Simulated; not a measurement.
# Geometry relaxation, with input and output: Ir

System: Ir (P6/mmm, 3 atoms in the cell).
Method: DFT, PBE, PAW with the program's default frozen-core files, scalar-relativistic, no spin polarisation.

Its volume is 0.95 times that of the source entry. It belongs to a series of runs on one base structure; here: shape and atoms relaxed at 0.95 of the volume.

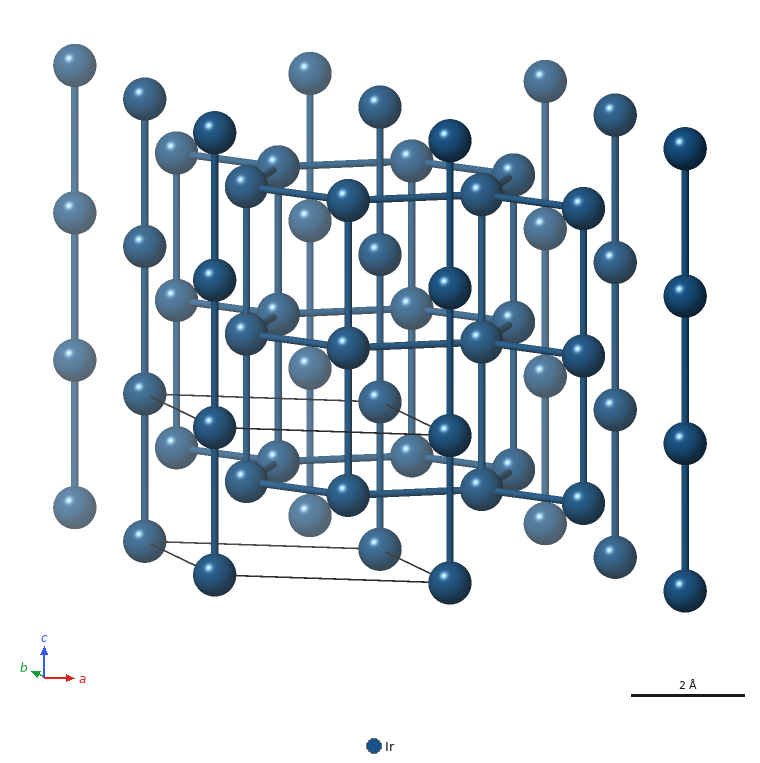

Fig. 1: The structure as given in the input (ball-and-stick view of the cell of the calculation, repeated 2 × 2 × 3, seen slightly off an axis).

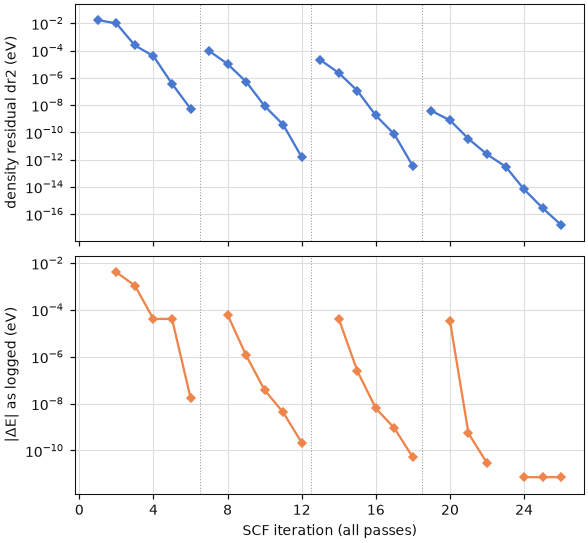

Fig. 2: Convergence of the self-consistent field: density residual dr2 and size of the energy change against the SCF iteration. The dotted lines part the SCF passes of the relaxation: geometry steps, rejected trials and re-solves on a re-selected basis. The passes take 6, 6, 6 and 8 iterations.

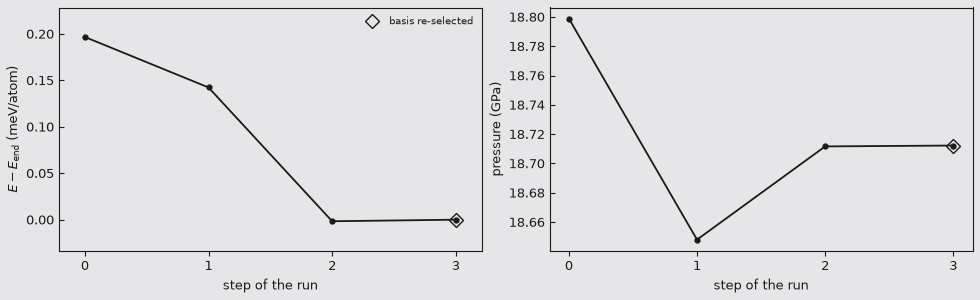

Fig. 3: Progress of the relaxation, step by step (the first geometry is step 0 here and step 1 in the log). After 2 geometry steps the energy has fallen by 0.2 meV per atom. All forces vanish by symmetry, so only the cell relaxes. The pressure goes from 18.80 to 18.71 GPa. The atoms keep their places relative to the cell (all moves are under 0.005 Å). Among the contacts that change: Ir1–Ir1 2.656 → 2.649 Å. The space group stays P6/mmm (No. 191). A last SCF at the same geometry on a re-selected plane-wave basis shifts the energy by +0.0 meV per atom. (Atoms are counted from 1 in the order of the input.)

These pictures come from the run below.

## Input
```yaml
crystal:
  lattice:
    - [4.3067159806, 0.0, 0.0]
    - [-2.1533579903, 3.7297254461, 0.0]
    - [0.0, 0.0, 2.6557808725]
  atoms:
    - { symbol: Ir, position: [0.0, 0.0, 0.0] }
    - { symbol: Ir, position: [0.3333333333, 0.6666666667, 0.5] }
    - { symbol: Ir, position: [0.6666666667, 0.3333333333, 0.5] }
kpoints:
  mp_grid: { grid: [8, 8, 11] }
scf:
  occupations: { method: fermi_dirac, width: 0.08 }
hamiltonian:
  xc: pbe
  pseudopotentials: { kind: paw }
output:
  forces: true
  stress: true
relax:
  f_tol: 0.005
  max_steps: 30
  cell: { stress_tol: 0.04, fix: [volume] }
```

Command:
```bash
dft run input.yaml --threads 1 --pin off --max-ram 3072MiB --backend cpu --events-out ev --progress --plain --runs-dir out
```

## The program's output
```
Engine: dft, aarch64-unknown-linux-gnu
Pseudopotentials: kind: paw
Pseudopotential: Ir, paw, valence charge 17, recommended cutoff 420 eV (normal), Ir.paw
Functional definition: PBE
  parameter kappa = 0.804
  parameter beta = 0.06672455060314922
  exchange = pbe_x(kappa = kappa, mu = beta*pi^2/3)
  correlation = pbe_c(beta = beta)
Crystal: 3 atoms, lattice volume = 42.659 Å³
Basis set: ecut = 420 eV, 843 PW (Γ), exchange–correlation on 60×60×36 points (8 copies of the dense FFT grid, shifted against one another)
Bands: 31, of which v1, the nominal top of the filled ones, is band 26 counted from 1 (25 counted from 0)
Symmetry: 24 space group operations
Space group: P6/mmm (ITA 191), of the structure as read, at distance tolerance 3.5e-5 Å
k-points: 60 of 704
Non-local potential: Ir, projectors of the file, l = 0: 3, l = 1: 2, l = 2: 2, l = 3: 1
PAW form: soft (Blöchl's): semilocal exchange-correlation on the pseudo side does not see the compensation charge
PAW one-centre angular grid: Ir, 590 points (default); XC on 64 Gauss nodes
Initial density: superposition of atomic densities (neutral atoms: chi_scale 0, normalization atom), corrected by the library's trained network
Initial wavefunctions: pseudopotential atomic-orbital guess
Functional: x = pbe(κ = 0.804, μ = 0.2195149727645171), c = pbe(β = 0.06672455060314922)
SCF iter   1: F=—  HF=-35804.839291 eV  |F-HF|=—  |Δ(HF+E_count)|=         —  Δρ=9.59e-3  dr2=1.74e-2  ethr=1.77e-3  ⟨swp⟩=5.2  Hψ=6374  notcnv=0
preconditioner: auto → none  [metal: Δε(μ)=0.010 eV  Ē_g=7.385 eV  σ=0.080 eV  W_gap=0.03  n_scr=8 (ndim 8)  ℏωp=29.5 eV  f_vac=0.000  D(μ)=4.82/eV (n_scr^D=68)  sad-step TF]
SCF iter   2: F=—  HF=-35804.843342 eV  |F-HF|=—  |Δ(HF+E_count)|=   4.05e-3  Δρ=5.72e-3  dr2=9.65e-3  ethr=3.42e-5  ⟨swp⟩=2.0  Hψ=2726  notcnv=0
SCF iter   3: F=—  HF=-35804.844427 eV  |F-HF|=—  |Δ(HF+E_count)|=   1.08e-3  Δρ=6.61e-4  dr2=2.39e-4  ethr=1.89e-5  ⟨swp⟩=1.9  Hψ=2601  notcnv=0
SCF iter   4: F=—  HF=-35804.844386 eV  |F-HF|=—  |Δ(HF+E_count)|=   4.07e-5  Δρ=3.45e-4  dr2=3.91e-5  ethr=4.69e-7  ⟨swp⟩=2.0  Hψ=2871  notcnv=0
SCF iter   5: F=—  HF=-35804.844345 eV  |F-HF|=—  |Δ(HF+E_count)|=   4.17e-5  Δρ=4.45e-5  dr2=3.71e-7  ethr=7.67e-8  ⟨swp⟩=2.5  Hψ=3069  notcnv=0
SCF iter   6: F=-35804.844345 eV  HF=-35804.844345 eV  |F-HF|=2.40e-9  |Δ(HF+E_count)|=   1.79e-8  Δρ=5.10e-6  dr2=5.49e-9  ethr=1.96e-10  ⟨swp⟩=4.0  Hψ=6062  notcnv=0
SCF 1 converged in 6 iterations: F = -35804.844345 eV  dr2 = 5.49e-9
  greatest PAW one-centre occupation: 1.000 electrons in one spin orbital (limit 2), on the Ir atom at site 2 (counted from 0), in its partial waves of l = 0
relax step   1: F+E_penalty+E_count = -35804.84434474 eV  Δ(F+E_penalty+E_count) = +0.000e0 eV  max|allowed force component| = 7.556e-17 eV/Å  Δτ_max = 0.0000 Å  P = +18.799 GPa  Ω = 42.659 Å³  fix = [volume]  reactions: volume +18.799 GPa  (6 SCF iters, dr2 threshold 1.00e-7 eV, accepted)
Basis set: ecut = 420 eV, 903 PW (Γ), exchange–correlation on 60×60×36 points (8 copies of the dense FFT grid, shifted against one another)
Initial density: handed on by an earlier stage of this run
Initial wavefunctions: those handed on with the density
iter 1 solved again at ethr=1.81e-7 eV; its pass at ethr=3.10e-3 eV (dr2=9.21e-5 eV) is discarded
SCF iter   1: F=—  HF=-35804.844572 eV  |F-HF|=—  |Δ(HF+E_count)|=         —  Δρ=6.50e-4  dr2=9.49e-5  ethr=1.81e-7  ⟨swp⟩=2.0  Hψ=9694  notcnv=0
preconditioner: auto → none  [metal: Δε(μ)=0.005 eV  Ē_g=7.380 eV  σ=0.080 eV  W_gap=0.02  n_scr=8 (ndim 8)  ℏωp=29.5 eV  f_vac=0.000  D(μ)=4.75/eV (n_scr^D=68)]
SCF iter   2: F=—  HF=-35804.844510 eV  |F-HF|=—  |Δ(HF+E_count)|=   6.24e-5  Δρ=2.41e-4  dr2=1.04e-5  ethr=1.81e-7  ⟨swp⟩=2.0  Hψ=3077  notcnv=0
SCF iter   3: F=—  HF=-35804.844508 eV  |F-HF|=—  |Δ(HF+E_count)|=   1.15e-6  Δρ=6.35e-5  dr2=5.23e-7  ethr=2.04e-8  ⟨swp⟩=1.2  Hψ=1907  notcnv=0
iter 4 did not close the SCF: its close was put off for the readings that it lacked (scf_convergence_deferred on its scf_iter line)
SCF iter   4: F=-35804.844508 eV  HF=-35804.844508 eV  |F-HF|=2.80e-9  |Δ(HF+E_count)|=   3.78e-8  Δρ=9.44e-6  dr2=8.58e-9  ethr=1.03e-9  ⟨swp⟩=2.5  Hψ=3239  notcnv=0
iter 5 did not close the SCF: its close was put off for the readings that it lacked (scf_convergence_deferred on its scf_iter line)
SCF iter   5: F=-35804.844508 eV  HF=-35804.844508 eV  |F-HF|=1.46e-10  |Δ(HF+E_count)|=   4.22e-9  Δρ=1.86e-6  dr2=3.67e-10  ethr=1.68e-11  ⟨swp⟩=1.9  Hψ=2686  notcnv=0
SCF iter   6: F=-35804.844508 eV  HF=-35804.844508 eV  |F-HF|=7.28e-12  |Δ(HF+E_count)|=  2.18e-10  Δρ=1.22e-7  dr2=1.53e-12  ethr=1.00e-12  ⟨swp⟩=1.0  Hψ=4502  notcnv=0
SCF 2 converged in 6 iterations: F = -35804.844508 eV  dr2 = 1.53e-12
relax step   2: F+E_penalty+E_count = -35804.84450850 eV  Δ(F+E_penalty+E_count) = -1.638e-4 eV  max|allowed force component| = 7.247e-17 eV/Å  Δτ_max = 0.0000 Å  P = +18.648 GPa  Ω = 42.659 Å³  energy of the carried Pulay correction = -8.268e-6 eV  fix = [volume]  reactions: volume +18.648 GPa  (6 SCF iters, dr2 threshold 3.00e-7 eV, accepted)
iter 1 solved again at ethr=4.85e-8 eV; its pass at ethr=3.10e-3 eV (dr2=2.48e-5 eV) is discarded
SCF iter   1: F=—  HF=-35804.844982 eV  |F-HF|=—  |Δ(HF+E_count)|=         —  Δρ=2.98e-4  dr2=2.06e-5  ethr=4.85e-8  ⟨swp⟩=3.0  Hψ=8572  notcnv=0
preconditioner: auto → none  [metal: Δε(μ)=0.008 eV  Ē_g=7.386 eV  σ=0.080 eV  W_gap=0.03  n_scr=8 (ndim 8)  ℏωp=29.5 eV  f_vac=0.000  D(μ)=4.77/eV (n_scr^D=68)]
SCF iter   2: F=—  HF=-35804.844941 eV  |F-HF|=—  |Δ(HF+E_count)|=   4.15e-5  Δρ=1.11e-4  dr2=2.30e-6  ethr=4.03e-8  ⟨swp⟩=2.1  Hψ=3108  notcnv=0
iter 3 did not close the SCF: its close was put off for the readings that it lacked (scf_convergence_deferred on its scf_iter line)
SCF iter   3: F=-35804.844940 eV  HF=-35804.844940 eV  |F-HF|=2.26e-8  |Δ(HF+E_count)|=   2.50e-7  Δρ=2.91e-5  dr2=1.15e-7  ethr=4.51e-9  ⟨swp⟩=1.1  Hψ=1883  notcnv=0
iter 4 did not close the SCF: its close was put off for the readings that it lacked (scf_convergence_deferred on its scf_iter line)
SCF iter   4: F=-35804.844940 eV  HF=-35804.844940 eV  |F-HF|=6.48e-10  |Δ(HF+E_count)|=   6.27e-9  Δρ=4.35e-6  dr2=1.74e-9  ethr=2.25e-10  ⟨swp⟩=2.4  Hψ=3212  notcnv=0
iter 5 did not close the SCF: its close was put off for the readings that it lacked (scf_convergence_deferred on its scf_iter line)
SCF iter   5: F=-35804.844940 eV  HF=-35804.844940 eV  |F-HF|=4.37e-11  |Δ(HF+E_count)|=  9.02e-10  Δρ=8.40e-7  dr2=7.26e-11  ethr=3.41e-12  ⟨swp⟩=2.0  Hψ=2754  notcnv=0
SCF iter   6: F=-35804.844940 eV  HF=-35804.844940 eV  |F-HF|=7.28e-12  |Δ(HF+E_count)|=  5.09e-11  Δρ=5.79e-8  dr2=3.35e-13  ethr=1.00e-12  ⟨swp⟩=1.0  Hψ=3960  notcnv=0
SCF 3 converged in 6 iterations: F = -35804.844940 eV  dr2 = 3.35e-13
relax step   3: F+E_penalty+E_count = -35804.84494033 eV  Δ(F+E_penalty+E_count) = -4.318e-4 eV  max|allowed force component| = 1.187e-16 eV/Å  Δτ_max = 0.0000 Å  P = +18.712 GPa  Ω = 42.659 Å³  energy of the carried Pulay correction = -4.465e-6 eV  fix = [volume]  reactions: volume +18.712 GPa  (6 SCF iters, dr2 threshold 3.00e-7 eV, accepted)
Initial wavefunctions: pseudopotential atomic-orbital guess (no wavefunctions were taken with the density)
iter 1 solved again at ethr=2.78e-8 eV; its pass at ethr=3.10e-3 eV (dr2=1.42e-5 eV) is discarded
SCF iter   1: F=—  HF=-35804.844969 eV  |F-HF|=—  |Δ(HF+E_count)|=         —  Δρ=7.59e-6  dr2=3.80e-9  ethr=2.78e-8  ⟨swp⟩=3.1  Hψ=11133  notcnv=0
preconditioner: auto → none  [metal: Δε(μ)=0.008 eV  Ē_g=7.386 eV  σ=0.080 eV  W_gap=0.02  n_scr=8 (ndim 8)  ℏωp=29.5 eV  f_vac=0.000  D(μ)=4.77/eV (n_scr^D=68)]
SCF iter   2: F=—  HF=-35804.844935 eV  |F-HF|=—  |Δ(HF+E_count)|=   3.38e-5  Δρ=3.55e-6  dr2=7.73e-10  ethr=7.46e-12  ⟨swp⟩=2.9  Hψ=3727  notcnv=0
SCF iter   3: F=—  HF=-35804.844935 eV  |F-HF|=—  |Δ(HF+E_count)|=  5.38e-10  Δρ=6.04e-7  dr2=3.41e-11  ethr=1.52e-12  ⟨swp⟩=2.2  Hψ=2662  notcnv=0
iter 4 did not close the SCF: its close was put off for the readings that it lacked (scf_convergence_deferred on its scf_iter line)
SCF iter   4: F=-35804.844935 eV  HF=-35804.844935 eV  |F-HF|=7.28e-12  |Δ(HF+E_count)|=  2.91e-11  Δρ=1.34e-7  dr2=2.45e-12  ethr=1.00e-12  ⟨swp⟩=1.0  Hψ=1860  notcnv=0
iter 5 did not close the SCF: its close was put off for the readings that it lacked (scf_convergence_deferred on its scf_iter line)
SCF iter   5: F=-35804.844935 eV  HF=-35804.844935 eV  |F-HF|=7.28e-12  |Δ(HF+E_count)|=    0.00e0  Δρ=4.52e-8  dr2=3.15e-13  ethr=1.00e-12  ⟨swp⟩=1.0  Hψ=1860  notcnv=0
iter 6 did not close the SCF: its close was put off for the readings that it lacked (scf_convergence_deferred on its scf_iter line)
SCF iter   6: F=-35804.844935 eV  HF=-35804.844935 eV  |F-HF|=7.28e-12  |Δ(HF+E_count)|=  7.28e-12  Δρ=6.54e-9  dr2=6.67e-15  ethr=1.00e-12  ⟨swp⟩=1.0  Hψ=1860  notcnv=0
iter 7 did not close the SCF: its close was put off for the readings that it lacked (scf_convergence_deferred on its scf_iter line)
SCF iter   7: F=-35804.844935 eV  HF=-35804.844935 eV  |F-HF|=0.00e0  |Δ(HF+E_count)|=  7.28e-12  Δρ=7.74e-10  dr2=2.82e-16  ethr=1.00e-12  ⟨swp⟩=1.0  Hψ=1860  notcnv=0
SCF iter   8: F=-35804.844935 eV  HF=-35804.844935 eV  |F-HF|=0.00e0  |Δ(HF+E_count)|=  7.28e-12  Δρ=2.02e-10  dr2=1.64e-17  ethr=1.00e-12  ⟨swp⟩=1.9  Hψ=4340  notcnv=0
SCF 4 converged in 8 iterations: F = -35804.844935 eV  dr2 = 1.64e-17
relax step   4: F+E_penalty+E_count = -35804.84493503 eV  Δ(F+E_penalty+E_count) = +5.299e-6 eV  max|allowed force component| = 1.295e-16 eV/Å  Δτ_max = 0.0000 Å  P = +18.712 GPa  Ω = 42.659 Å³  fix = [volume]  reactions: volume +18.712 GPa  stress off target by 5.60e-3 GPa on what of the cell is left free  SCF on the basis re-selected at this cell (its energy is not comparable with the rows above)  (8 SCF iters)
basis re-selected at this cell: Δ(F+E_penalty+E_count) = +5.299e-6 eV, ΔP = +0.001 GPa vs the last step (what re-selecting the basis moved, of the pressure what is left beyond the Pulay correction that the steps carried, after the strain that the cell walked since its last selection, with what the two solves' SCF thresholds leave and, on support functions, any second-order correction that the steps lacked; it is no measure of the basis error at this ecutwfc). This SCF's stress stands 5.60e-3 GPa from its target on what of the cell is left free (relax.cell.stress_tol is 4.00e-2 GPa) and its largest allowed force component is 1.30e-16 eV/Å (relax.f_tol is 5.00e-3 eV/Å): within both
SCF converged after 8 iterations
Free energy (F): -35804.844935 eV
Harris-Foulkes:  -35804.844935 eV  (|F-HF|=0.00e0)
Internal energy: -35804.747010 eV  (E = F + TS)
E sigma→0 (E₀):  -35804.795972 eV
Entropy (-TS):   -0.097926 eV (-32.642 meV/atom)
Fermi energy:    25.675105 eV
--- Per-component energies (eV) ---
  E_band       = -252.493464
  E_kinetic    = 1873.449646
  E_local      = -3238.006215  (includes V_loc(G=0)·N_el)
  E_nonlocal   = 219.348514
  E_hartree    = 1245.606881
  E_xc         = -805.010219
  E_vxc        = -901.779387  (∫ρ·V_xc dr)
  E_paw        = -27671.071538  (= ΣΔE_a)
  E_vpaw       = -696.719982  (= ΣTr[D̂ρ^β])
  E_aug_tail   = 0.000199  (compensation charges beyond the density's cutoff)
  E_ewald      = -7429.064276
  E_smearing   = -0.097926  (= −TS)
  E_closure    = -0.000000  (closes the sum)
  Σ components = -35804.844935   (vs F -35804.844935, Δ=0.00e0)
--- Forces (eV/Å), atoms counted from 1 ---
  atom   1  Ir    -0.00000000    -0.00000000     0.00000000
  atom   2  Ir     0.00000000    -0.00000000    -0.00000000
  atom   3  Ir    -0.00000000     0.00000000     0.00000000
  max |Σ_I F_I| component: 2.78e-17 eV/Å
--- Stress (GPa, compression-positive) ---
       18.715030      -0.000000      -0.000000
       -0.000000      18.715030       0.000000
       -0.000000       0.000000      18.706623
  P = ⅓ Tr σ = 18.7122 GPa (187.122 kbar)
--- Relaxed structure (3 steps of the walk, 3 accepted, 1 SCFs on fresh bases) ---
  F+E_penalty+E_count = -35804.84493503 eV   max|allowed force component| = 1.295e-16 eV/Å   (the final SCF, on the basis selected at the relaxed cell)
  cell:  # Å, volume = 42.6595 Å³
    - [4.31185544290104, 0.0, 0.0]
    - [-2.15592772145052, 3.7341763509985033, 0.0]
    - [0.0, 0.0, 2.6494535958636183]
  atoms:
    - { symbol: Ir, position: [-1.251809107946223e-35, -1.4343697621714076e-36, 0.0] }
    - { symbol: Ir, position: [0.33333333333333326, 0.6666666666666665, 0.5] }
    - { symbol: Ir, position: [0.6666666666666665, 0.33333333333333326, 0.5] }
```

## Trajectory as extended XYZ (Å, eV, eV/Å), 4 frames, from step=1 to step=4
```
3
Lattice="4.3067 0.0000 0.0000 -2.1534 3.7297 0.0000 0.0000 0.0000 2.6558" Properties=species:S:1:pos:R:3:forces:R:3 step=1 energy=-35804.84434 pressure_GPa=18.80
Ir    0.0000    0.0000    0.0000    0.0000   0.0000   0.0000
Ir    0.0000    2.4865    1.3279    0.0000   0.0000   0.0000
Ir    2.1534    1.2432    1.3279    0.0000   0.0000   0.0000
3
Lattice="4.3162 0.0000 0.0000 -2.1581 3.7380 0.0000 0.0000 0.0000 2.6441" Properties=species:S:1:pos:R:3:forces:R:3 step=2 energy=-35804.84451 pressure_GPa=18.65
Ir    0.0000    0.0000    0.0000    0.0000   0.0000   0.0000
Ir    0.0000    2.4920    1.3220    0.0000   0.0000   0.0000
Ir    2.1581    1.2460    1.3220    0.0000   0.0000   0.0000
3
Lattice="4.3119 0.0000 0.0000 -2.1559 3.7342 0.0000 0.0000 0.0000 2.6495" Properties=species:S:1:pos:R:3:forces:R:3 step=3 energy=-35804.84494 pressure_GPa=18.71
Ir    0.0000    0.0000    0.0000    0.0000   0.0000   0.0000
Ir    0.0000    2.4895    1.3247    0.0000   0.0000   0.0000
Ir    2.1559    1.2447    1.3247    0.0000   0.0000   0.0000
3
Lattice="4.3119 0.0000 0.0000 -2.1559 3.7342 0.0000 0.0000 0.0000 2.6495" Properties=species:S:1:pos:R:3:forces:R:3 step=4 energy=-35804.84494 pressure_GPa=18.71
Ir    0.0000    0.0000    0.0000    0.0000   0.0000   0.0000
Ir    0.0000    2.4895    1.3247    0.0000   0.0000   0.0000
Ir    2.1559    1.2447    1.3247    0.0000   0.0000   0.0000
```

## Results in brief

- outcome: converged
- space group (tolerance 0.01 Å): P6/mmm (191)
- electrons treated: 51
- free energy: −35804.8449 eV
- Fermi energy: 25.675 eV
- pressure: 18.71 GPa
- final volume: 42.66 Å³
- largest force (length of the vector) at the end: under 0.001 eV/Å
- final cell: a = 4.312 Å, b = 4.312 Å, c = 2.649 Å, α = 90.00°, β = 90.00°, γ = 120.00°
- hardware: 1 thread of Arm Neoverse V2, 24 GiB of memory available, shared host
- wall time: 11 s
- peak memory: 0.34 GiB

## Notes

Spin–orbit coupling is left out, which matters for Ir. The cell is under a pressure of 18.7 GPa at this level, so it is not at its volume of zero pressure.
